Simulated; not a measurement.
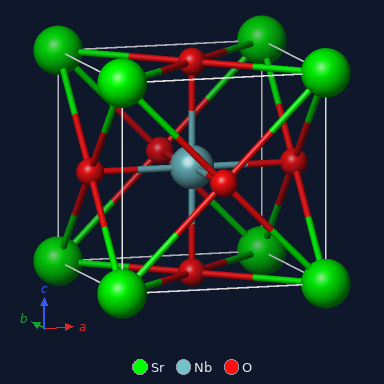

System: SrNbO₃, space group Pm-3m (No. 221) (cell built by us, not taken from a database). The picture shows the cell.

Input file:
```
crystal:
  lattice:
    - [4.062877813, 0.0, 0.0]
    - [0.0, 4.062877813, 0.0]
    - [0.0, 0.0, 4.062877813]
  atoms:
    - { symbol: Sr, position: [0.0, 0.0, 0.0] }
    - { symbol: Nb, position: [0.5, 0.5, 0.5] }
    - { symbol: O, position: [0.5, 0.0, 0.5] }
    - { symbol: O, position: [0.0, 0.5, 0.5] }
    - { symbol: O, position: [0.5, 0.5, 0.0] }
basis:
  ecutwfc: 420
kpoints:
  mp_grid: { grid: [10, 10, 10] }
hamiltonian:
  xc: pbe
scf:
  occupations: { method: fermi_dirac, width: 0.15 }
output:
  eigenvalues: true
phonons:
  method: dfpt
  eigenvectors: true
  qmesh: [2, 2, 2]
  temperatures: { t_max: 1000, t_step: 100 }
  qpath:
    path:
      - [[0.0, 0.0, 0.0], [0.0, 0.5, 0.0], [0.5, 0.5, 0.0], [0.0, 0.0, 0.0], [0.5, 0.5, 0.5], [0.0, 0.5, 0.0]]
      - [[0.5, 0.5, 0.5], [0.5, 0.5, 0.0]]
    npoints: 8
```

Launched with:
```bash
dft run input.yaml --threads 1 --pin off --max-ram 2560MiB --backend cpu --events-out ev --progress --plain --runs-dir out
```

Computed with an electronic-structure code: harmonic phonon frequencies at the irreducible points of a q mesh with atoms at rest in the given cell, q in fractions of the reciprocal cell vectors, no long-range term at q = 0, imaginary frequencies are negative, the first points where there are many; plane waves with PAW datasets. Level: PBE, no spin polarisation.

- wave cutoff: 420 eV
- k mesh: 10×10×10
- occupations: Fermi–Dirac
- smearing width: 0.15 eV
- pressure: 0 GPa
- phonon method: linear response
- q mesh: 2×2×2

Describe the result: the phonon frequencies at several wave vectors (in fractions of the reciprocal vectors of the given cell).

Four modes are imaginary at (0 −0.5 −0.5) and (−0.5 −0.5 −0.5), the softest at 89.7i cm⁻¹, so the structure is dynamically unstable. The highest mode among the wave vectors computed lies at 723.0 cm⁻¹, at (−0.5 −0.5 −0.5).

```csv
at,frequency (cm⁻¹)
(0 0 0),0.0
(0 0 0),0.0
(0 0 0),0.0
(0 0 0),85.1
(0 0 0),85.1
(0 0 0),85.1
(0 0 0),282.7
(0 0 0),282.7
(0 0 0),282.7
(0 0 0),345.5
(0 0 0),345.5
(0 0 0),345.5
(0 0 0),576.0
(0 0 0),576.0
(0 0 0),576.0
(0 0 -0.5),67.1
(0 0 -0.5),67.1
(0 0 -0.5),109.6
(0 0 -0.5),109.6
(0 0 -0.5),125.9
(0 0 -0.5),215.7
(0 0 -0.5),269.4
(0 0 -0.5),269.4
(0 0 -0.5),303.8
(0 0 -0.5),325.2
(0 0 -0.5),325.2
(0 0 -0.5),451.0
(0 0 -0.5),559.1
(0 0 -0.5),559.1
(0 0 -0.5),595.6
(0 -0.5 -0.5),-89.7
(0 -0.5 -0.5),67.6
(0 -0.5 -0.5),88.0
(0 -0.5 -0.5),88.0
(0 -0.5 -0.5),159.3
(0 -0.5 -0.5),233.5
(0 -0.5 -0.5),233.5
(0 -0.5 -0.5),281.4
(0 -0.5 -0.5),281.4
(0 -0.5 -0.5),394.2
(0 -0.5 -0.5),394.2
(0 -0.5 -0.5),402.2
(0 -0.5 -0.5),543.1
(0 -0.5 -0.5),592.8
(0 -0.5 -0.5),664.9
(-0.5 -0.5 -0.5),-88.5
(-0.5 -0.5 -0.5),-88.5
(-0.5 -0.5 -0.5),-88.5
(-0.5 -0.5 -0.5),95.0
(-0.5 -0.5 -0.5),95.0
(-0.5 -0.5 -0.5),95.0
(-0.5 -0.5 -0.5),305.9
(-0.5 -0.5 -0.5),305.9
(-0.5 -0.5 -0.5),305.9
(-0.5 -0.5 -0.5),392.1
(-0.5 -0.5 -0.5),392.1
(-0.5 -0.5 -0.5),392.1
(-0.5 -0.5 -0.5),642.3
(-0.5 -0.5 -0.5),642.3
(-0.5 -0.5 -0.5),723.0
```

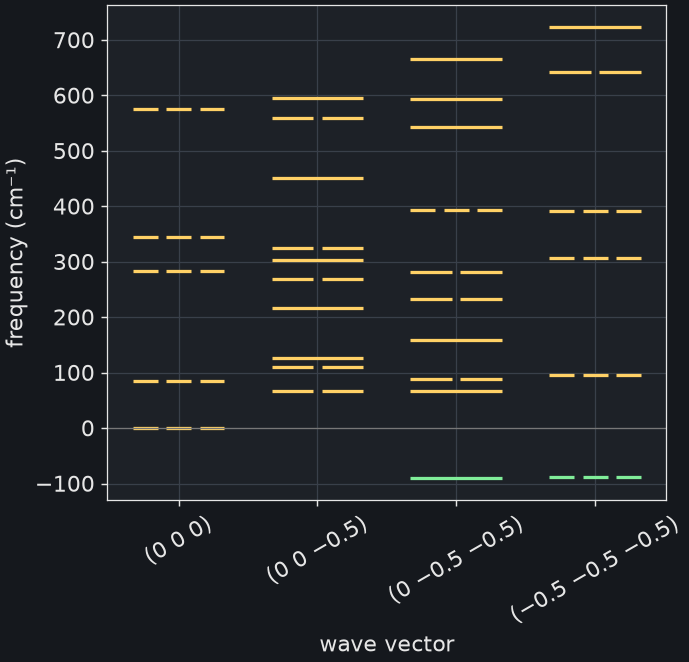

Imaginary frequencies are drawn as negative.

Note: metal sensitive to the k mesh; no spin polarisation, a magnetic state may lie lower; vibrations at or below zero.

The PBE phonon run behind this took 15 min on one thread of Intel Xeon at 2.7 GHz, with a peak memory of 1.2 GiB. The host was shared, and the program was a development build.
